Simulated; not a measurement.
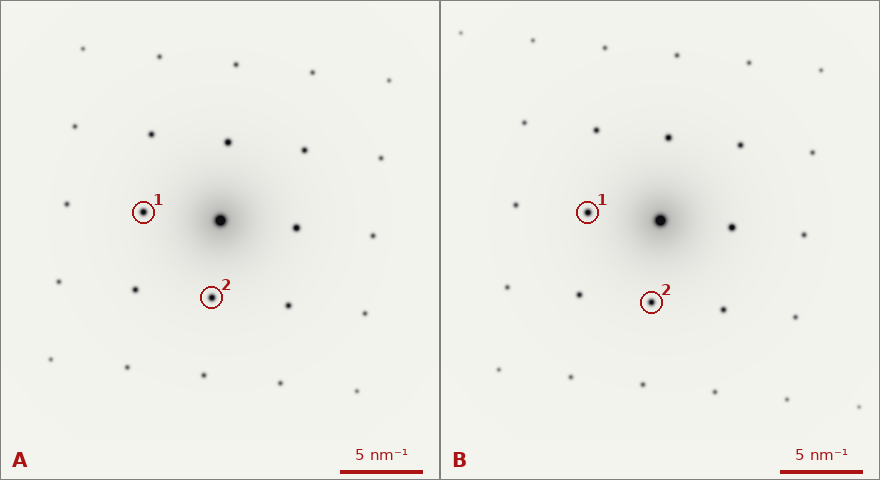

Kinematic electron diffraction patterns (120 kV, B = 0.5 Å², same scale) along [1-10] of the run's own cell, for the start and the end of one relaxation of LaSi with DFT PBEsol, scalar-relativistic, plane waves, PAW. k mesh 8×8×8. The start is a generated model structure, and the relaxation ends in the nearest stationary point of its symmetry, not necessarily the ground state. Spot 1 is -1 -1 0 and spot 2 is 0 0 -2 in both.

Start structure:

```
CELL_PARAMETERS angstrom
2.11813 -5.59724 0.00000
2.11813 5.59724 0.00000
0.00000 0.00000 4.17425
ATOMIC_POSITIONS crystal
La 0.85475 0.14525 0.25000
La 0.14525 0.85475 0.75000
Si 0.56400 0.43600 0.25000
Si 0.43600 0.56400 0.75000
```

> Which pattern belongs to the start structure, and which to the relaxed one?

A is the start: its cell gives d(1) = 2.118 Å, d(2) = 2.087 Å and an angle of 90.0°. B is the relaxed structure, with d(1) = 2.250 Å (+6.2 %), d(2) = 1.970 Å (-5.6 %) and 90.0°.

> Summarise the relaxation behind the change.

The volume changed by -0.0 % to 24.74 Å³ an atom; with the mean shift removed, the atoms moved by up to 0.04 Å relative to the cell; the space group stayed Cmcm (No. 63); the free energy fell by 34 meV an atom. Relaxed cell: a = 6.018 Å, b = 6.018 Å, c = 3.939 Å, α = 90.00°, β = 90.00°, γ = 136.09°.

Run time: the PBEsol cell relaxation behind this (4 atoms in its input) needed 16 s of wall time on 4 threads of Intel Xeon Platinum 8488C (Sapphire Rapids), with a peak memory of 0.63 GiB. Launch command: `dft run input.yaml --threads 4 --pin off --max-ram 8192MiB --backend cpu --events-out ev --progress --plain --runs-dir out`. The host was shared with other jobs. The program was a development build.
